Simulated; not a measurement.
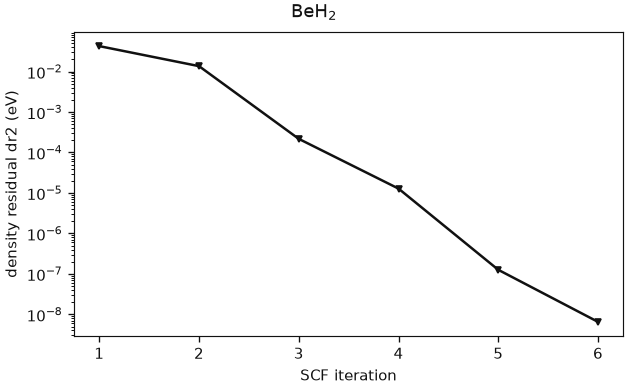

The plot shows the SCF iterations of a calculation: density residual dr2. The starting density is a sum of atomic densities corrected by a trained network.

BeH$_{2}$ (18 atoms in the cell), run with an electronic-structure code.

```
crystal:
  lattice:
    - [3.2323624184, -7.0241907075, 0.0]
    - [3.2323624184, 7.0241907075, 0.0]
    - [0.0, 0.0, 4.590482081]
  atoms:
    - { symbol: Be, position: [0.0087210643, 0.4001071955, 0.75] }
    - { symbol: Be, position: [0.4001071955, 0.0087210643, 0.25] }
    - { symbol: Be, position: [0.5998928045, 0.9912789357, 0.75] }
    - { symbol: Be, position: [0.9912789357, 0.5998928045, 0.25] }
    - { symbol: Be, position: [0.4414700639, 0.5585299361, 0.75] }
    - { symbol: Be, position: [0.5585299361, 0.4414700639, 0.25] }
    - { symbol: H, position: [0.8408373128, 0.1591626872, 0.75] }
    - { symbol: H, position: [0.0, 0.5, 0.5] }
    - { symbol: H, position: [0.0, 0.5, 0.0] }
    - { symbol: H, position: [0.2018476379, 0.416804633, 0.75] }
    - { symbol: H, position: [0.5, 0.0, 0.0] }
    - { symbol: H, position: [0.5, 0.0, 0.5] }
    - { symbol: H, position: [0.1591626872, 0.8408373128, 0.25] }
    - { symbol: H, position: [0.416804633, 0.2018476379, 0.25] }
    - { symbol: H, position: [0.583195367, 0.7981523621, 0.75] }
    - { symbol: H, position: [0.7981523621, 0.583195367, 0.25] }
    - { symbol: H, position: [0.5, 0.5, 0.5] }
    - { symbol: H, position: [0.5, 0.5, 0.0] }
basis:
  ecutwfc: 420
kpoints:
  mp_grid: { grid: [4, 3, 7] }
hamiltonian:
  xc: pbe
scf:
  occupations: { method: fixed }
  max_iter: 100
output:
  forces: true
  eigenvalues: true
  stress: true
```

Launched with:
```bash
dft run input.yaml --threads 1 --pin off --max-ram 2560MiB --backend cpu --events-out ev --progress --plain --runs-dir out
```

Q: Was self-consistency reached?

A: It converged, after 6 iterations. The residual falls at every step.

Q: Read the residual at the first and at the last step drawn.

A: It starts near 0.04 and ends near 7 × 10⁻⁹ eV.

Q: Is anything amiss with this input?

A: The input holds an odd setting (a mesh that breaks the symmetry). The SCF closed; whether the result suffers isn't judged here.

Run time: the run behind this (18 atoms in its input) took 5.7 s of wall time on one thread of Arm Neoverse V2, with a peak memory of 0.45 GiB. The host was shared with other jobs. The program was a development build.
